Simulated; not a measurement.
**Geometry relaxation, with input and output: AlN (part 1 of 2)**

- system: AlN (2 atoms in the cell)
- method: DFT, PBE, PAW with the program's default frozen-core files, scalar-relativistic, no spin polarisation

The structure was built on a prototype by a generator; it need not be a known phase. Its volume is 0.87 times that of the source entry. It belongs to a series of runs on one base structure; here: CsCl relaxed under pressure, PAW files. Figures and captions count atoms from 1; the log counts them from 0 in places.

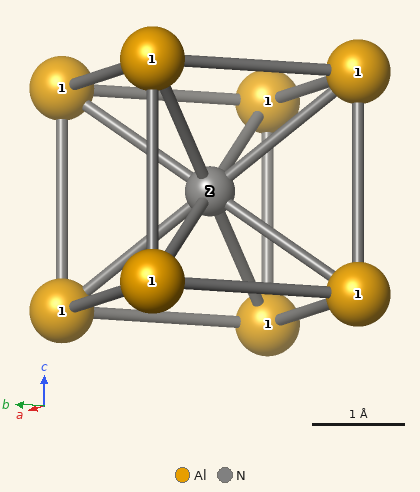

*The structure as given in the input (ball-and-stick view of the cell of the calculation, seen at an oblique angle; atoms are numbered from 1 in the order of the input).*

Near neighbours in the crystal (not all of them lie inside the picture): Al has 6 Al at 2.45 Å and 8 N at 2.12 Å; N has 8 Al at 2.12 Å.

Results in brief:

| quantity | value |
| --- | --- |
| outcome | converged |
| space group (tolerance 0.01 Å) | Pm-3m (221) |
| electrons treated | 8 |
| free energy | −920.7191 eV |
| Fermi energy | 13.258 eV |
| pressure | 21.00 GPa |
| final volume | 16.31 Å³ |
| largest force (length of the vector) at the end | under 0.001 eV/Å |
| final cell | a = 2.536 Å, b = 2.536 Å, c = 2.536 Å, α = 90.00°, β = 90.00°, γ = 90.00° |
| hardware | 1 thread of Intel Xeon (Granite Rapids), 64 GiB of memory available, shared host |
| wall time | 9.1 s |
| peak memory | 0.35 GiB |

Notes:

The cell was relaxed to the target pressure of the input; what is minimised is then the enthalpy E + pV.

The input:
```yaml
crystal:
  lattice:
    - [2.4511596944, 0.0, 0.0]
    - [0.0, 2.4511596944, 0.0]
    - [0.0, 0.0, 2.4511596944]
  atoms:
    - { symbol: Al, position: [0.0, 0.0, 0.0] }
    - { symbol: "N", position: [0.5, 0.5, 0.5] }
kpoints:
  mp_grid: { grid: [14, 14, 14] }
scf:
  occupations: { method: fermi_dirac, width: 0.08 }
hamiltonian:
  xc: pbe
  pseudopotentials: { kind: paw }
output:
  forces: true
  stress: true
  eigenvalues: true
  write_density: true
  write_potential: true
  elf: true
  volumetric_format: npy
relax:
  f_tol: 0.005
  max_steps: 40
  cell: { p_target: 21.0, stress_tol: 0.03 }
```

Launch command:
```bash
dft run input.yaml --threads 1 --pin off --max-ram 3584MiB --backend cpu --events-out ev --progress --plain --runs-dir out
```

Output:
```
Engine: dft, x86_64-unknown-linux-gnu
Pseudopotentials: kind: paw
Pseudopotential: Al, paw, valence charge 3, recommended cutoff 420 eV (normal), Al.paw
Pseudopotential: N, paw, valence charge 5, recommended cutoff 420 eV (normal), N.paw
Functional definition: PBE
  parameter kappa = 0.804
  parameter beta = 0.06672455060314922
  exchange = pbe_x(kappa = kappa, mu = beta*pi^2/3)
  correlation = pbe_c(beta = beta)
Crystal: 2 atoms, lattice volume = 14.727 Å³
Basis set: ecut = 420 eV, 257 PW (Γ), exchange–correlation on 36×36×36 points (8 copies of the dense FFT grid, shifted against one another)
Bands: 8, of which v1, the nominal top of the filled ones, is band 4 counted from 1 (3 counted from 0)
Symmetry: 48 space group operations
Space group: Pm-3m (ITA 221), of the structure as read, at distance tolerance 2.5e-5 Å
k-points: 120 of 2744
Non-local potential: Al, projectors of the file, l = 0: 2, l = 1: 2, l = 2: 1
Non-local potential: N, projectors of the file, l = 0: 2, l = 1: 2, l = 2: 1
PAW form: soft (Blöchl's): semilocal exchange-correlation on the pseudo side does not see the compensation charge
PAW one-centre angular grid: Al, 110 points (default); XC on 64 Gauss nodes
PAW one-centre angular grid: N, 110 points (default); XC on 64 Gauss nodes
Initial density: superposition of atomic densities (neutral atoms: chi_scale 0, normalization atom), corrected by the library's trained network
Initial wavefunctions: pseudopotential atomic-orbital guess
Functional: x = pbe(κ = 0.804, μ = 0.2195149727645171), c = pbe(β = 0.06672455060314922)
SCF iter   1: F=—  HF=-920.357731 eV  |F-HF|=—  |Δ(HF+E_count)|=         —  Δρ=3.56e-3  dr2=1.50e-3  ethr=1.77e-3  ⟨swp⟩=5.0  Hψ=6734  notcnv=0
preconditioner: auto → none  [metal: Δε(μ)=0.036 eV  Ē_g=16.679 eV  σ=0.080 eV  W_gap=0.11  n_scr=0 (ndim 8)  ℏωp=27.4 eV  f_vac=0.000  D(μ)=0.41/eV (n_scr^D=0)]
SCF iter   2: F=—  HF=-920.357765 eV  |F-HF|=—  |Δ(HF+E_count)|=   3.42e-5  Δρ=1.55e-3  dr2=2.21e-4  ethr=1.88e-5  ⟨swp⟩=1.2  Hψ=1958  notcnv=0
SCF iter   3: F=—  HF=-920.357854 eV  |F-HF|=—  |Δ(HF+E_count)|=   8.85e-5  Δρ=2.04e-4  dr2=2.09e-6  ethr=2.76e-6  ⟨swp⟩=2.1  Hψ=1325  notcnv=0
SCF iter   4: F=—  HF=-920.357907 eV  |F-HF|=—  |Δ(HF+E_count)|=   5.27e-5  Δρ=1.66e-5  dr2=3.92e-8  ethr=2.62e-8  ⟨swp⟩=2.2  Hψ=1446  notcnv=0
iter 5 did not close the SCF: its close was put off for the readings that it lacked (scf_convergence_deferred on its scf_iter line)
SCF iter   5: F=-920.357907 eV  HF=-920.357907 eV  |F-HF|=2.18e-10  |Δ(HF+E_count)|=   8.66e-9  Δρ=1.42e-6  dr2=3.09e-10  ethr=4.90e-10  ⟨swp⟩=2.1  Hψ=1290  notcnv=0
SCF iter   6: F=-920.357907 eV  HF=-920.357907 eV  |F-HF|=2.05e-12  |Δ(HF+E_count)|=  5.30e-11  Δρ=1.48e-7  dr2=3.01e-12  ethr=3.86e-12  ⟨swp⟩=4.6  Hψ=5368  notcnv=0
SCF 1 converged in 6 iterations: F = -920.357907 eV  dr2 = 3.01e-12
  greatest PAW one-centre occupation: 0.810 electrons in one spin orbital (limit 2), on the N atom at site 1 (counted from 0), in its partial waves of l = 0
relax step   1: F+E_penalty+E_count = -920.35790668 eV  Δ(F+E_penalty+E_count) = +0.000e0 eV  max|allowed force component| = 2.301e-31 eV/Å  Δτ_max = 0.0000 Å  P = +54.858 GPa  Ω = 14.727 Å³  (6 SCF iters, accepted)
Crystal: 2 atoms, lattice volume = 15.411 Å³
Basis set: ecut = 420 eV, 305 PW (Γ), exchange–correlation on 36×36×36 points (8 copies of the dense FFT grid, shifted against one another)
Initial density: handed on by an earlier stage of this run
Initial wavefunctions: those handed on with the density
iter 1 solved again at ethr=3.70e-4 eV; its pass at ethr=3.10e-3 eV (dr2=2.96e-2 eV) is discarded
SCF iter   1: F=—  HF=-920.560685 eV  |F-HF|=—  |Δ(HF+E_count)|=         —  Δρ=1.33e-2  dr2=2.93e-2  ethr=3.70e-4  ⟨swp⟩=1.0  Hψ=8118  notcnv=0
preconditioner: auto → none  [metal: Δε(μ)=0.049 eV  Ē_g=16.041 eV  σ=0.080 eV  W_gap=0.15  n_scr=0 (ndim 8)  ℏωp=26.8 eV  f_vac=0.000  D(μ)=0.39/eV (n_scr^D=0)]
SCF iter   2: F=—  HF=-920.553294 eV  |F-HF|=—  |Δ(HF+E_count)|=   7.39e-3  Δρ=4.74e-3  dr2=4.04e-3  ethr=3.66e-4  ⟨swp⟩=2.0  Hψ=1239  notcnv=0
SCF iter   3: F=—  HF=-920.552156 eV  |F-HF|=—  |Δ(HF+E_count)|=   1.14e-3  Δρ=4.81e-4  dr2=1.05e-5  ethr=5.05e-5  ⟨swp⟩=2.1  Hψ=1263  notcnv=0
SCF iter   4: F=—  HF=-920.552247 eV  |F-HF|=—  |Δ(HF+E_count)|=   9.13e-5  Δρ=9.05e-5  dr2=1.31e-6  ethr=1.31e-7  ⟨swp⟩=2.5  Hψ=1419  notcnv=0
iter 5 did not close the SCF: its close was put off for the readings that it lacked (scf_convergence_deferred on its scf_iter line)
SCF iter   5: F=-920.552246 eV  HF=-920.552246 eV  |F-HF|=3.49e-10  |Δ(HF+E_count)|=   3.45e-7  Δρ=3.71e-6  dr2=8.88e-10  ethr=1.63e-8  ⟨swp⟩=2.2  Hψ=1292  notcnv=0
SCF iter   6: F=-920.552246 eV  HF=-920.552246 eV  |F-HF|=6.82e-13  |Δ(HF+E_count)|=  5.53e-10  Δρ=2.30e-7  dr2=4.81e-12  ethr=1.11e-11  ⟨swp⟩=4.9  Hψ=5553  notcnv=0
SCF 2 converged in 6 iterations: F = -920.552246 eV  dr2 = 4.81e-12
  greatest PAW one-centre occupation: 0.808 electrons in one spin orbital (limit 2), on the N atom at site 1 (counted from 0), in its partial waves of l = 0
relax step   2: F+E_penalty+E_count = -920.55224645 eV  Δ(F+E_penalty+E_count) = -1.943e-1 eV  max|allowed force component| = 3.369e-31 eV/Å  Δτ_max = 0.0000 Å  P = +37.906 GPa  Ω = 15.411 Å³  energy of the carried Pulay correction = -2.448e-3 eV  (6 SCF iters, dr2 threshold 2.00e-7 eV, accepted)
Crystal: 2 atoms, lattice volume = 16.159 Å³
iter 1 solved again at ethr=3.76e-4 eV; its pass at ethr=3.10e-3 eV (dr2=3.01e-2 eV) is discarded
SCF iter   1: F=—  HF=-920.698449 eV  |F-HF|=—  |Δ(HF+E_count)|=         —  Δρ=1.29e-2  dr2=2.97e-2  ethr=3.76e-4  ⟨swp⟩=1.0  Hψ=7996  notcnv=0
preconditioner: auto → none  [metal: Δε(μ)=0.092 eV  Ē_g=15.476 eV  σ=0.080 eV  W_gap=0.28  n_scr=0 (ndim 8)  ℏωp=26.1 eV  f_vac=0.000  D(μ)=0.43/eV (n_scr^D=0)]
SCF iter   2: F=—  HF=-920.691204 eV  |F-HF|=—  |Δ(HF+E_count)|=   7.25e-3  Δρ=4.78e-3  dr2=4.40e-3  ethr=3.71e-4  ⟨swp⟩=1.9  Hψ=1187  notcnv=0
SCF iter   3: F=—  HF=-920.689986 eV  |F-HF|=—  |Δ(HF+E_count)|=   1.22e-3  Δρ=4.39e-4  dr2=9.47e-6  ethr=5.50e-5  ⟨swp⟩=2.1  Hψ=1263  notcnv=0
SCF iter   4: F=—  HF=-920.690102 eV  |F-HF|=—  |Δ(HF+E_count)|=   1.16e-4  Δρ=5.80e-5  dr2=5.48e-7  ethr=1.18e-7  ⟨swp⟩=2.5  Hψ=1461  notcnv=0
iter 5 did not close the SCF: its close was put off for the readings that it lacked (scf_convergence_deferred on its scf_iter line)
SCF iter   5: F=-920.690102 eV  HF=-920.690102 eV  |F-HF|=3.32e-10  |Δ(HF+E_count)|=   1.36e-7  Δρ=3.39e-6  dr2=8.15e-10  ethr=6.84e-9  ⟨swp⟩=2.3  Hψ=1320  notcnv=0
SCF iter   6: F=-920.690102 eV  HF=-920.690102 eV  |F-HF|=2.50e-12  |Δ(HF+E_count)|=  5.01e-10  Δρ=1.80e-7  dr2=4.62e-12  ethr=1.02e-11  ⟨swp⟩=4.3  Hψ=5180  notcnv=0
SCF 3 converged in 6 iterations: F = -920.690102 eV  dr2 = 4.62e-12
  greatest PAW one-centre occupation: 0.807 electrons in one spin orbital (limit 2), on the N atom at site 1 (counted from 0), in its partial waves of l = 0
relax step   3: F+E_penalty+E_count = -920.69010160 eV  Δ(F+E_penalty+E_count) = -1.379e-1 eV  max|allowed force component| = 2.876e-30 eV/Å  Δτ_max = 0.0000 Å  P = +22.772 GPa  Ω = 16.159 Å³  energy of the carried Pulay correction = -5.001e-3 eV  (6 SCF iters, dr2 threshold 2.00e-7 eV, accepted)
Crystal: 2 atoms, lattice volume = 16.251 Å³
iter 1 solved again at ethr=5.02e-6 eV; its pass at ethr=3.10e-3 eV (dr2=4.01e-4 eV) is discarded
SCF iter   1: F=—  HF=-920.702441 eV  |F-HF|=—  |Δ(HF+E_count)|=         —  Δρ=1.49e-3  dr2=4.02e-4  ethr=5.02e-6  ⟨swp⟩=1.0  Hψ=7071  notcnv=0
preconditioner: auto → none  [metal: Δε(μ)=0.092 eV  Ē_g=15.467 eV  σ=0.080 eV  W_gap=0.28  n_scr=0 (ndim 8)  ℏωp=26.1 eV  f_vac=0.000  D(μ)=0.43/eV (n_scr^D=0)]
SCF iter   2: F=—  HF=-920.702345 eV  |F-HF|=—  |Δ(HF+E_count)|=   9.64e-5  Δρ=5.50e-4  dr2=5.86e-5  ethr=5.02e-6  ⟨swp⟩=1.1  Hψ=1006  notcnv=0
SCF iter   3: F=—  HF=-920.702441 eV  |F-HF|=—  |Δ(HF+E_count)|=   9.66e-5  Δρ=4.88e-5  dr2=1.60e-7  ethr=7.32e-7  ⟨swp⟩=2.1  Hψ=1262  notcnv=0
iter 4 did not close the SCF: its close was put off for the readings that it lacked (scf_convergence_deferred on its scf_iter line)
SCF iter   4: F=-920.702441 eV  HF=-920.702441 eV  |F-HF|=1.29e-10  |Δ(HF+E_count)|=   5.50e-8  Δρ=1.67e-6  dr2=1.79e-10  ethr=2.01e-9  ⟨swp⟩=2.2  Hψ=1404  notcnv=0
iter 5 did not close the SCF: its close was put off for the readings that it lacked (scf_convergence_deferred on its scf_iter line)
SCF iter   5: F=-920.702441 eV  HF=-920.702441 eV  |F-HF|=4.21e-12  |Δ(HF+E_count)|=  1.65e-10  Δρ=3.53e-7  dr2=9.09e-12  ethr=2.24e-12  ⟨swp⟩=2.4  Hψ=1448  notcnv=0
SCF iter   6: F=-920.702441 eV  HF=-920.702441 eV  |F-HF|=0.00e0  |Δ(HF+E_count)|=  6.25e-12  Δρ=3.55e-8  dr2=6.16e-14  ethr=1.00e-12  ⟨swp⟩=3.6  Hψ=3956  notcnv=0
SCF 4 converged in 6 iterations: F = -920.702441 eV  dr2 = 6.16e-14
relax step   4: F+E_penalty+E_count = -920.70244121 eV  Δ(F+E_penalty+E_count) = -1.234e-2 eV  max|allowed force component| = 1.167e-30 eV/Å  Δτ_max = 0.0000 Å  P = +21.113 GPa  Ω = 16.251 Å³  energy of the carried Pulay correction = -5.308e-3 eV  (6 SCF iters, dr2 threshold 2.00e-7 eV, accepted)
Crystal: 2 atoms, lattice volume = 16.258 Å³
iter 1 solved again at ethr=2.14e-8 eV; its pass at ethr=3.10e-3 eV (dr2=1.71e-6 eV) is discarded
SCF iter   1: F=—  HF=-920.703137 eV  |F-HF|=—  |Δ(HF+E_count)|=         —  Δρ=9.78e-5  dr2=1.72e-6  ethr=2.14e-8  ⟨swp⟩=1.0  Hψ=7069  notcnv=0
preconditioner: auto → none  [metal: Δε(μ)=0.092 eV  Ē_g=15.469 eV  σ=0.080 eV  W_gap=0.27  n_scr=0 (ndim 8)  ℏωp=26.0 eV  f_vac=0.000  D(μ)=0.43/eV (n_scr^D=0)]
SCF iter   2: F=—  HF=-920.703250 eV  |F-HF|=—  |Δ(HF+E_count)|=   1.13e-4  Δρ=3.98e-5  dr2=3.06e-7  ethr=2.14e-8  ⟨swp⟩=2.0  Hψ=1321  notcnv=0
iter 3 did not close the SCF: its close was put off for the readings that it lacked (scf_convergence_deferred on its scf_iter line)
SCF iter   3: F=-920.703250 eV  HF=-920.703250 eV  |F-HF|=2.80e-11  |Δ(HF+E_count)|=   8.39e-8  Δρ=3.65e-6  dr2=7.77e-10  ethr=3.82e-9  ⟨swp⟩=2.2  Hψ=1277  notcnv=0
iter 4 did not close the SCF: its close was put off for the readings that it lacked (scf_convergence_deferred on its scf_iter line)
SCF iter   4: F=-920.703250 eV  HF=-920.703250 eV  |F-HF|=7.44e-11  |Δ(HF+E_count)|=  2.20e-10  Δρ=7.82e-7  dr2=1.07e-10  ethr=9.71e-12  ⟨swp⟩=2.2  Hψ=1401  notcnv=0
iter 5 did not close the SCF: its close was put off for the readings that it lacked (scf_convergence_deferred on its scf_iter line)
SCF iter   5: F=-920.703250 eV  HF=-920.703250 eV  |F-HF|=4.55e-13  |Δ(HF+E_count)|=  1.89e-11  Δρ=9.53e-8  dr2=1.35e-12  ethr=1.33e-12  ⟨swp⟩=2.0  Hψ=1297  notcnv=0
SCF iter   6: F=-920.703250 eV  HF=-920.703250 eV  |F-HF|=2.27e-13  |Δ(HF+E_count)|=  2.27e-13  Δρ=1.29e-8  dr2=2.38e-14  ethr=1.00e-12  ⟨swp⟩=3.1  Hψ=3276  notcnv=0
SCF 5 converged in 6 iterations: F = -920.703250 eV  dr2 = 2.38e-14
relax step   5: F+E_penalty+E_count = -920.70324956 eV  Δ(F+E_penalty+E_count) = -8.083e-4 eV  max|allowed force component| = 3.616e-31 eV/Å  Δτ_max = 0.0000 Å  P = +21.001 GPa  Ω = 16.258 Å³  energy of the carried Pulay correction = -5.329e-3 eV  (6 SCF iters, accepted)
Initial wavefunctions: pseudopotential atomic-orbital guess (no wavefunctions were taken with the density)
iter 1 solved again at ethr=3.82e-7 eV; its pass at ethr=3.10e-3 eV (dr2=3.05e-5 eV) is discarded
SCF iter   1: F=—  HF=-920.712333 eV  |F-HF|=—  |Δ(HF+E_count)|=         —  Δρ=7.85e-4  dr2=1.81e-5  ethr=3.82e-7  ⟨swp⟩=2.1  Hψ=9094  notcnv=0
preconditioner: auto → none  [metal: Δε(μ)=0.093 eV  Ē_g=15.469 eV  σ=0.080 eV  W_gap=0.28  n_scr=0 (ndim 8)  ℏωp=26.0 eV  f_vac=0.000  D(μ)=0.43/eV (n_scr^D=0)]
SCF iter   2: F=—  HF=-920.712463 eV  |F-HF|=—  |Δ(HF+E_count)|=   1.29e-4  Δρ=3.65e-4  dr2=2.79e-6  ethr=2.26e-7  ⟨swp⟩=2.0  Hψ=1435  notcnv=0
SCF iter   3: F=—  HF=-920.712471 eV  |F-HF|=—  |Δ(HF+E_count)|=   8.26e-6  Δρ=4.05e-5  dr2=3.85e-8  ethr=3.48e-8  ⟨swp⟩=2.0  Hψ=1434  notcnv=0
SCF iter   4: F=—  HF=-920.712471 eV  |F-HF|=—  |Δ(HF+E_count)|=   1.41e-9  Δρ=2.36e-6  dr2=4.15e-10  ethr=4.81e-10  ⟨swp⟩=2.0  Hψ=1437  notcnv=0
iter 5 did not close the SCF: its close was put off for the readings that it lacked (scf_convergence_deferred on its scf_iter line)
SCF iter   5: F=-920.712471 eV  HF=-920.712471 eV  |F-HF|=2.96e-12  |Δ(HF+E_count)|=  2.60e-10  Δρ=2.14e-7  dr2=6.67e-12  ethr=5.19e-12  ⟨swp⟩=2.0  Hψ=1450  notcnv=0
SCF iter   6: F=-920.712471 eV  HF=-920.712471 eV  |F-HF|=4.55e-13  |Δ(HF+E_count)|=  2.27e-13  Δρ=4.51e-9  dr2=1.88e-15  ethr=1.00e-12  ⟨swp⟩=3.7  Hψ=3987  notcnv=0
SCF 6 converged in 6 iterations: F = -920.712471 eV  dr2 = 1.88e-15
relax step   6: F+E_penalty+E_count = -920.71247118 eV  Δ(F+E_penalty+E_count) = -9.222e-3 eV  max|allowed force component| = 6.327e-31 eV/Å  Δτ_max = 0.0000 Å  P = +21.846 GPa  Ω = 16.258 Å³  stress off target by 8.46e-1 GPa  SCF on the basis re-selected at this cell (its energy is not comparable with the rows above)  (6 SCF iters)
basis re-selected at this cell: Δ(F+E_penalty+E_count) = -9.222e-3 eV, ΔP = +0.845 GPa vs the last step (what re-selecting the basis moved, of the pressure what is left beyond the Pulay correction that the steps carried, after the strain that the cell walked since its last selection, with what the two solves' SCF thresholds leave and, on support functions, any second-order correction that the steps lacked; it is no measure of the basis error at this ecutwfc). This SCF's stress stands 8.46e-1 GPa from its target on what of the cell is left free (relax.cell.stress_tol is 3.00e-2 GPa) and its largest allowed force component is 6.33e-31 eV/Å (relax.f_tol is 5.00e-3 eV/Å): not within both, so this SCF does not close the relaxation
Crystal: 2 atoms, lattice volume = 16.305 Å³
iter 1 solved again at ethr=1.30e-6 eV; its pass at ethr=3.10e-3 eV (dr2=1.04e-4 eV) is discarded
SCF iter   1: F=—  HF=-920.718619 eV  |F-HF|=—  |Δ(HF+E_count)|=         —  Δρ=7.58e-4  dr2=1.04e-4  ethr=1.30e-6  ⟨swp⟩=1.0  Hψ=7085  notcnv=0
preconditioner: auto → none  [metal: Δε(μ)=0.093 eV  Ē_g=15.430 eV  σ=0.080 eV  W_gap=0.28  n_scr=0 (ndim 8)  ℏωp=26.0 eV  f_vac=0.000  D(μ)=0.43/eV (n_scr^D=0)]
SCF iter   2: F=—  HF=-920.718706 eV  |F-HF|=—  |Δ(HF+E_count)|=   8.73e-5  Δρ=2.82e-4  dr2=1.55e-5  ethr=1.30e-6  ⟨swp⟩=1.1  Hψ=1006  notcnv=0
iter 3 did not close the SCF: its close was put off for the readings that it lacked (scf_convergence_deferred on its scf_iter line)
SCF iter   3: F=-920.718702 eV  HF=-920.718702 eV  |F-HF|=1.44e-8  |Δ(HF+E_count)|=   4.28e-6  Δρ=2.47e-5  dr2=3.37e-8  ethr=1.94e-7  ⟨swp⟩=2.0  Hψ=1253  notcnv=0
iter 4 did not close the SCF: its close was put off for the readings that it lacked (scf_convergence_deferred on its scf_iter line)
SCF iter   4: F=-920.718702 eV  HF=-920.718702 eV  |F-HF|=2.74e-10  |Δ(HF+E_count)|=   1.53e-8  Δρ=1.71e-6  dr2=4.40e-10  ethr=4.21e-10  ⟨swp⟩=2.3  Hψ=1379  notcnv=0
iter 5 did not close the SCF: its close was put off for the readings that it lacked (scf_convergence_deferred on its scf_iter line)
SCF iter   5: F=-920.718702 eV  HF=-920.718702 eV  |F-HF|=9.09e-13  |Δ(HF+E_count)|=  2.96e-11  Δρ=1.68e-7  dr2=2.04e-12  ethr=5.50e-12  ⟨swp⟩=2.5  Hψ=1362  notcnv=0
SCF iter   6: F=-920.718702 eV  HF=-920.718702 eV  |F-HF|=0.00e0  |Δ(HF+E_count)|=  1.36e-12  Δρ=8.15e-9  dr2=6.96e-15  ethr=1.00e-12  ⟨swp⟩=3.2  Hψ=3618  notcnv=0
SCF 7 converged in 6 iterations: F = -920.718702 eV  dr2 = 6.96e-15
relax step   7: F+E_penalty+E_count = -920.71870216 eV  Δ(F+E_penalty+E_count) = -6.231e-3 eV  max|allowed force component| = 3.698e-31 eV/Å  Δτ_max = 0.0000 Å  P = +21.031 GPa  Ω = 16.305 Å³  energy of the carried Pulay correction = -1.640e-4 eV  (6 SCF iters, dr2 threshold 2.00e-7 eV, accepted)
Crystal: 2 atoms, lattice volume = 16.307 Å³
iter 1 solved again at ethr=1.40e-9 eV; its pass at ethr=3.10e-3 eV (dr2=1.12e-7 eV) is discarded
```
